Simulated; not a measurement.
## Single-point calculation of Ti

System: Ti (R-3m, 2 atoms in the cell).
Method: DFT, PBEsol, PAW with the program's default frozen-core files, scalar-relativistic, no spin polarisation.

The structure was built on a prototype by a generator; it need not be a known phase. It belongs to a series of runs on one base structure; here: shortest bond scaled by 1.1, PAW files. Figures and captions count atoms from 1; the log counts them from 0 in places.

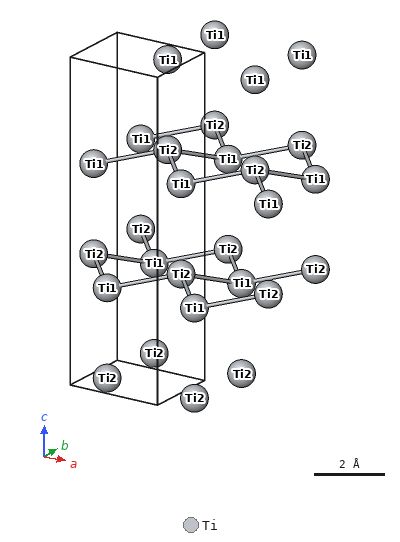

Figure 1. The structure (ball-and-stick view of the cell 3 times as large as that of the calculation, set on its symmetry axes, repeated 2 × 2 × 1, seen slightly off an axis; atoms are numbered from 1 in the order of the input). An atom can appear more than once, as a periodic image. Near neighbours in the periodic cell (some may lie outside the picture): Ti has 3 Ti at 2.35 Å.

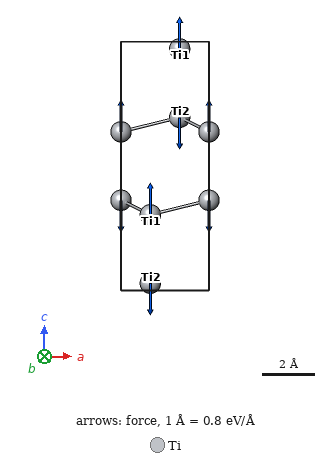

Figure 2. Forces on the atoms as blue arrows (ball-and-stick view of the cell 3 times as large as that of the calculation, set on its symmetry axes, along the b axis; atoms are numbered from 1 in the order of the input). The largest act on Ti1, Ti2 (1.01 eV/Å). The geometry is not a stationary point of this energy.

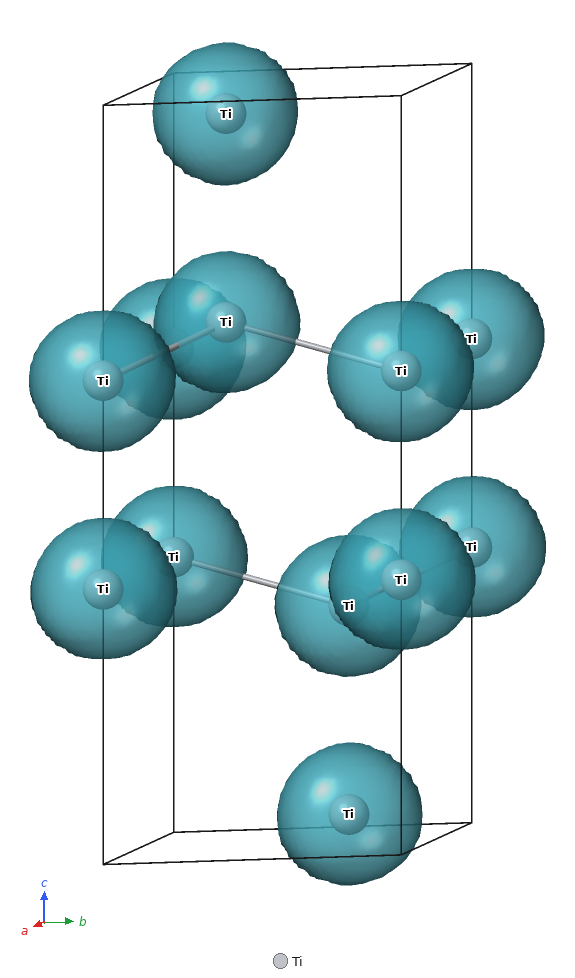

Figure 3. Isosurface of the valence electron density at 0.6 e/Å³ (cyan), seen slightly off an axis. Sticks mark near contacts. The outline is the cell set on symmetry axes. At this value the density breaks into separate islands; it holds about 75 % of the electrons treated as valence (semicore included). It is pinched off along the Ti–Ti (2.35 Å) contacts. On the grid the lowest density along these lines, outside the cores, is 0.38 e/Å³ (Ti–Ti, 2.35 Å). The plotted fields are those of the smooth pseudo-waves, so they aren't physical inside the PAW spheres.

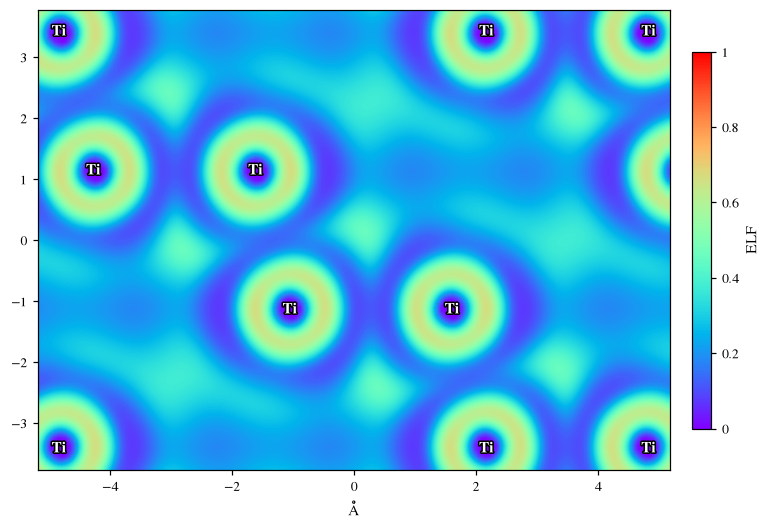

Figure 4. Electron localisation function on the (110) plane of the conventional cell. The section cuts through Ti sites. Ti–Ti (2.35 Å): the ELF is about 0.15 at the midpoint (no localised pair between them). The strong features right at Ti lie inside the PAW spheres (semicore, d or f shells) and say nothing about bonding.

The input and output of the run follow.

## Input
```yaml
crystal:
  lattice:
    - [0.0, 2.7912246522, 2.7912246522]
    - [2.7912246522, 0.0, 2.7912246522]
    - [2.7912246522, 2.7912246522, 0.0]
  atoms:
    - { symbol: Ti, position: [-0.0875, -0.1375, -0.1375] }
    - { symbol: Ti, position: [0.0875, 0.1375, 0.1375] }
kpoints:
  mp_grid: { grid: [9, 9, 9] }
scf:
  occupations: { method: fermi_dirac, width: 0.05 }
hamiltonian:
  xc: pbesol
  pseudopotentials: { kind: paw }
output:
  forces: true
  stress: true
  eigenvalues: true
  populations: true
  write_density: true
  write_potential: true
  elf: true
  volumetric_format: npy
```

Launch command:
```bash
dft run input.yaml --threads 1 --pin off --max-ram 2048MiB --backend cpu --events-out ev --progress --plain --runs-dir out
```

## What the program printed
```
Engine: dft, aarch64-unknown-linux-gnu
Pseudopotentials: kind: paw
Pseudopotential: Ti, paw, valence charge 12, recommended cutoff 420 eV (normal), Ti.paw
Functional definition: PBEsol
  exchange = pbesol_x
  correlation = pbesol_c
Crystal: 2 atoms, lattice volume = 43.493 Å³
Basis set: ecut = 420 eV, 869 PW (Γ), exchange–correlation on 54×54×54 points (8 copies of the dense FFT grid, shifted against one another)
Bands: 16, of which v1, the nominal top of the filled ones, is band 12 counted from 1 (11 counted from 0)
Symmetry: 12 space group operations
Space group: R-3m (ITA 166), of the structure as read, at distance tolerance 3.5e-5 Å
k-points: 85 of 729
Non-local potential: Ti, projectors of the file, l = 0: 3, l = 1: 2, l = 2: 3, l = 3: 1
PAW form: soft (Blöchl's): semilocal exchange-correlation on the pseudo side does not see the compensation charge
PAW frozen core: Ti, regenerated for the run's functional, and the local potential with it (the file was generated under x = pbe(κ = 0.804, μ = 0.2195149727645171), c = pbe(β = 0.06672455060314922))
PAW one-centre angular grid: Ti, 590 points (default); XC on 64 Gauss nodes
Initial density: superposition of atomic densities (neutral atoms: chi_scale 0, normalization atom), corrected by the library's trained network
Initial wavefunctions: pseudopotential atomic-orbital guess
Functional: x = pbesol(κ = 0.804, μ = 0.12345679012345678), c = pbesol(β = 0.046)
SCF iter   1: F=—  HF=-4943.198990 eV  |F-HF|=—  |Δ(HF+E_count)|=         —  Δρ=1.37e-2  dr2=7.25e-2  ethr=1.77e-3  ⟨swp⟩=4.0  Hψ=5560  notcnv=0
preconditioner: auto → Kerker (q_TF=auto, 2.471 Å⁻¹)  [metal: Δε(μ)=0.023 eV  Ē_g=2.171 eV  σ=0.050 eV  W_gap=0.11  n_scr=14 (ndim 8)  ℏωp=15.9 eV  f_vac=0.000  D(μ)=4.20/eV (n_scr^D=58)]
SCF iter   2: F=—  HF=-4943.186127 eV  |F-HF|=—  |Δ(HF+E_count)|=   1.29e-2  Δρ=6.51e-3  dr2=1.86e-2  ethr=3.02e-4  ⟨swp⟩=2.0  Hψ=2259  notcnv=0
SCF iter   3: F=—  HF=-4943.182354 eV  |F-HF|=—  |Δ(HF+E_count)|=   3.77e-3  Δρ=1.04e-3  dr2=6.42e-4  ethr=7.75e-5  ⟨swp⟩=2.0  Hψ=2023  notcnv=0
SCF iter   4: F=—  HF=-4943.182267 eV  |F-HF|=—  |Δ(HF+E_count)|=   8.68e-5  Δρ=2.49e-4  dr2=3.73e-5  ethr=2.67e-6  ⟨swp⟩=2.0  Hψ=1645  notcnv=0
SCF iter   5: F=—  HF=-4943.182259 eV  |F-HF|=—  |Δ(HF+E_count)|=   8.07e-6  Δρ=9.38e-5  dr2=3.89e-6  ethr=1.55e-7  ⟨swp⟩=2.1  Hψ=1703  notcnv=0
SCF iter   6: F=—  HF=-4943.182259 eV  |F-HF|=—  |Δ(HF+E_count)|=   5.24e-7  Δρ=2.87e-5  dr2=3.82e-7  ethr=1.62e-8  ⟨swp⟩=1.6  Hψ=1881  notcnv=0
SCF iter   7: F=-4943.182259 eV  HF=-4943.182259 eV  |F-HF|=1.66e-9  |Δ(HF+E_count)|=   3.58e-8  Δρ=4.59e-6  dr2=6.56e-9  ethr=4.17e-10  ⟨swp⟩=7.2  Hψ=7260  notcnv=0
SCF 1 converged in 7 iterations: F = -4943.182259 eV  dr2 = 6.56e-9
  greatest PAW one-centre occupation: 0.999 electrons in one spin orbital (limit 2), on the Ti atom at site 1 (counted from 0), in its partial waves of l = 0
SCF converged after 7 iterations
Free energy (F): -4943.182259 eV
Harris-Foulkes:  -4943.182259 eV  (|F-HF|=1.66e-9)
Internal energy: -4943.145991 eV  (E = F + TS)
E sigma→0 (E₀):  -4943.164125 eV
Entropy (-TS):   -0.036267 eV (-18.134 meV/atom)
Fermi energy:    9.673914 eV
--- Per-component energies (eV) ---
  E_band       = -393.034336
  E_kinetic    = 550.370459
  E_local      = -2185.368858  (includes V_loc(G=0)·N_el)
  E_nonlocal   = 27.846868
  E_hartree    = 901.967485
  E_xc         = -191.354235
  E_vxc        = -240.391137  (∫ρ·V_xc dr)
  E_paw        = -2050.149778  (= ΣΔE_a)
  E_vpaw       = -349.424383  (= ΣTr[D̂ρ^β])
  E_aug_tail   = 0.000216  (compensation charges beyond the density's cutoff)
  E_ewald      = -1996.736918
  E_core_change = 0.278769  (= ΣΔE_core)
  E_smearing   = -0.036267  (= −TS)
  E_closure    = 0.000000  (closes the sum)
  Σ components = -4943.182259   (vs F -4943.182259, Δ=0.00e0)
--- Forces (eV/Å), atoms counted from 1 ---
  atom   1  Ti    -0.58185758     0.58185758     0.58185758
  atom   2  Ti     0.58185758    -0.58185758    -0.58185758
  max |Σ_I F_I| component: 1.11e-16 eV/Å
--- Stress (GPa, compression-positive) ---
       -1.426058       3.556558       3.556558
        3.556558      -1.426058      -3.556558
        3.556558      -3.556558      -1.426058
  P = ⅓ Tr σ = -1.4261 GPa (-14.261 kbar)
--- Band table (eV; the first three rows and the last of 85) ---
  k-point 0: bands = ["-46.7754", "-46.1203", "-23.5325", "-23.5325", "-22.9910", "-22.8058", "-22.3178", "-22.3178", "4.8374", "9.0560", "9.0560", "9.1253", "9.8766", "9.8766", "11.1609", "11.1609"]
  k-point 1: bands = ["-46.7592", "-46.1375", "-23.5491", "-23.5219", "-23.0143", "-22.7845", "-22.3280", "-22.2993", "5.0447", "8.8808", "8.9224", "9.3301", "9.9277", "9.9998", "10.9544", "11.2008"]
  k-point 2: bands = ["-46.7137", "-46.1857", "-23.5891", "-23.4930", "-23.0676", "-22.7359", "-22.3565", "-22.2546", "5.6362", "8.7518", "8.8103", "9.4183", "9.9729", "10.0747", "10.4569", "11.5261"]
  k-point 84: bands = ["-46.7030", "-46.1939", "-23.5935", "-23.5766", "-23.1909", "-22.6385", "-22.2749", "-22.2572", "7.8419", "8.4889", "8.9721", "9.0098", "10.3023", "10.3656", "10.5659", "11.9029"]
--- Löwdin populations: 2 sites ---
  site symbol       q [e]
     0     Ti     11.9291
     1     Ti     11.9291
  spilling = 0.005909 (of n_electrons = 24.000000)
```

## File populations.tsv
```
# site	symbol	l	j	q
# orbitals = lowdin
# n_electrons = 24.000000
# spilling = 0.005909
0	Ti	0_3S	-	1.902951
0	Ti	0_4S	-	0.885124
0	Ti	1_3P	-	5.956126
0	Ti	2_3D	-	3.184888
1	Ti	0_3S	-	1.902951
1	Ti	0_4S	-	0.885124
1	Ti	1_3P	-	5.956126
1	Ti	2_3D	-	3.184888
```

## File rho_z.tsv
```
# z_ang	rho[e/angstrom^3]
# format = dft-planar-average/11
# lattice	0.000000000	2.791224652	2.791224652
# lattice	2.791224652	0.000000000	2.791224652
# lattice	2.791224652	2.791224652	0.000000000
# sites	2
# site	22	-0.767586779	-0.628025547	-0.628025547
# site	22	0.767586779	0.628025547	0.628025547
0.000000	8.858964e-1
0.146200	8.965881e-1
0.292399	9.196075e-1
0.438599	9.327472e-1
0.584798	9.112206e-1
0.730998	8.382983e-1
0.877197	7.132908e-1
1.023397	5.545648e-1
1.169596	3.951294e-1
1.315796	2.677186e-1
1.461995	1.869039e-1
1.608195	1.453310e-1
1.754395	1.264624e-1
1.900594	1.187495e-1
2.046794	1.187495e-1
2.192993	1.264624e-1
2.339193	1.453310e-1
2.485392	1.869039e-1
2.631592	2.677186e-1
2.777791	3.951294e-1
2.923991	5.545648e-1
3.070190	7.132908e-1
3.216390	8.382983e-1
3.362590	9.112206e-1
3.508789	9.327472e-1
3.654989	9.196075e-1
3.801188	8.965881e-1
```

## Results in brief

- outcome: converged
- space group (tolerance 0.01 Å): R-3m (166)
- electrons treated: 24
- free energy: −4943.1823 eV
- Fermi energy: 9.674 eV
- pressure: −1.43 GPa
- largest force (length of the vector): 1.008 eV/Å
- hardware: 1 thread of Arm Neoverse V2, 112 GiB of memory available, shared host
- wall time: 4.2 s
- peak memory: 0.33 GiB
